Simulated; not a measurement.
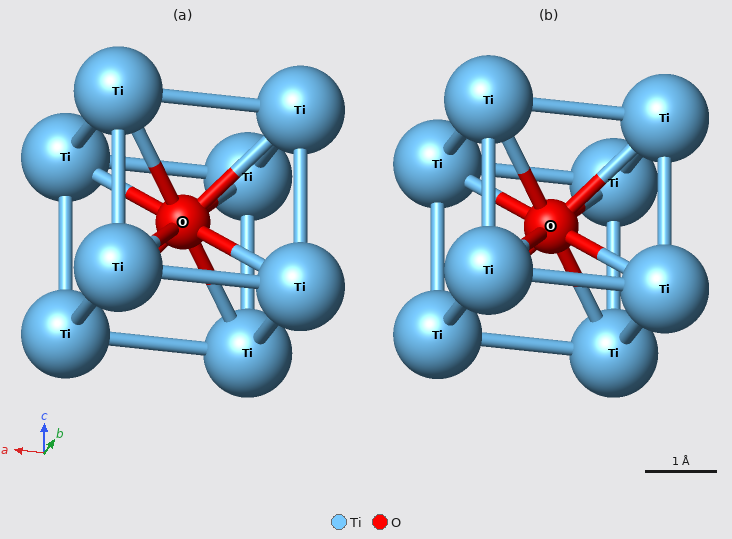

The structure of crystalline TiO (a generated structure, set up in Pm-3m) before (left) and after (right) a relaxation, at one scale.

The picture is a ball-and-stick view of the cell of the calculation, seen from a free direction.

The run lets cell and atoms move.

Level of theory: Kohn-Sham DFT of a periodic cell, HSE03, built-in PAW.

The input:
```yaml
crystal:
  lattice:
    - [2.70834008, 0.0, 0.0]
    - [0.0, 2.70834008, 0.0]
    - [0.0, 0.0, 2.70834008]
  atoms:
    - { symbol: Ti, position: [0.0, 0.0, 0.0] }
    - { symbol: O, position: [0.5, 0.5, 0.5] }
hamiltonian:
  xc: { exchange: pbe, correlation: pbe, exx: { coeff: 0.25, omega: 0.3 } }
  pseudopotentials: { kind: paw }
kpoints:
  mp_grid: { grid: [5, 5, 5] }
scf:
  occupations: { method: fermi_dirac, width: 0.05 }
output:
  forces: true
  stress: true
  eigenvalues: true
relax:
  f_tol: 0.01
  max_steps: 40
  cell: { stress_tol: 0.05 }
```

Command:
```bash
dft run input.yaml --threads 2 --pin off --max-ram 5632MiB --backend cpu --events-out ev --progress --plain --runs-dir out
```

### What changed between the two?

After 4 accepted moves (6 points after the start) the energy has fallen by 67.4 meV per atom. All forces vanish by symmetry, so only the cell relaxes. Pressure: −20.29 GPa at the start and 0.00 GPa at the end. The SCF was repeated twice at an unchanged geometry on a basis and grid sized afresh for the cell, which shifted the energy by 1.9 meV per atom at most. No atom moves by more than 0.005 Å relative to the cell. Cell: a = b = c 2.708 → 2.617 Å (−3.4 %). Volume −9.8 %. Among the contacts that change: Ti–Ti 2.708 → 2.617 Å, O–Ti 2.345 → 2.266 Å. The space group stays Pm-3m (No. 221).

Limits of the set-up: the k-point mesh is coarse for a cell with partly filled bands.

Time and hardware: the HSE03 cell relaxation behind this (2 atoms in its input) took 44 s on 2 threads of Arm Neoverse V1, with a peak memory of 0.62 GiB. The host was shared, so the time is rough. The program was a development build.
